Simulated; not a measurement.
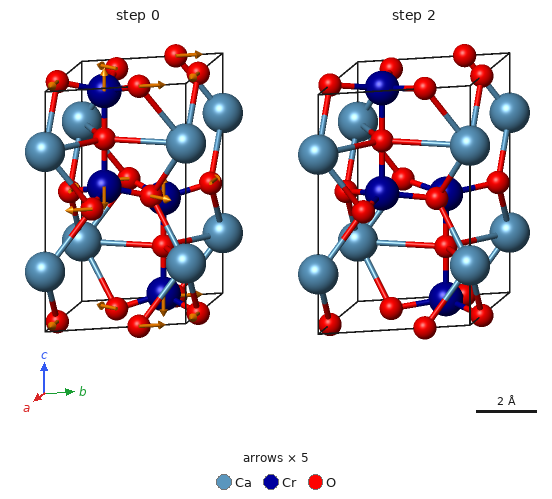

The structure of a crystal of CaCr₂O₄ (a generated structure, set up in P6_322) before (left) and after (right) a relaxation, at one scale. The orange arrows give the displacements (the part carried along by the change of the cell is left out), magnified 5 times.

A ball-and-stick model of the cell of the calculation, seen slightly off an axis.

The start is a swapped structure.

Computed with an electronic-structure code, DFT, PAW plane waves, PBE+U. (plane-wave cutoff 420 eV; k-point mesh 6 × 6 × 3; occupations fermi dirac; smearing width 0.0129 eV; collinear spin; U = 3.69 eV on Cr d; cell and atoms relaxed; at most 60 steps)

> Summarise the run.

The relaxation stopped without meeting its thresholds, so the last structure isn't shown to be converged. After 2 geometry steps the energy has fallen by 603 meV per atom. The largest force component goes from 5.5 to 0.19 eV/Å. Pressure: 50.14 GPa at the start and 0.87 GPa at the end. The largest moves relative to the cell, 0.19 Å, are those of O atoms. By element the largest moves are O 0.19 Å, Cr 0.16 Å. Ca stays in place. Cell: a 4.907 → 5.287 Å (+7.7 %), b 4.907 → 5.288 Å (+7.8 %), c 8.253 → 8.235 Å (−0.2 %). Volume +15.9 %. Among the contacts that change: Ca–O 2.833 → 3.053 Å, Cr–O 1.687 → 1.882 Å, Cr–O 1.651 → 1.807 Å, Ca–O 2.633 → 2.591 Å. Bond angles that change, for instance: Cr–O–Cr 122.0° → 110.6°, Ca–O–Cr 96.3° → 103.8°, O–Cr–O 104.2° → 97.7°. The space group stays P6_322 (No. 182). The program noted that the starting moments weren't kept.

The run behind this (14 atoms in its input) lasted 21 min of wall time on 2 threads of Arm Neoverse V2, with a peak memory of 1.6 GiB. Command: `dft run input.yaml --threads 2 --pin off --max-ram 4096MiB --backend cpu --events-out ev --progress --plain --runs-dir out`. The host was shared, so the time is rough. The program was a development build.
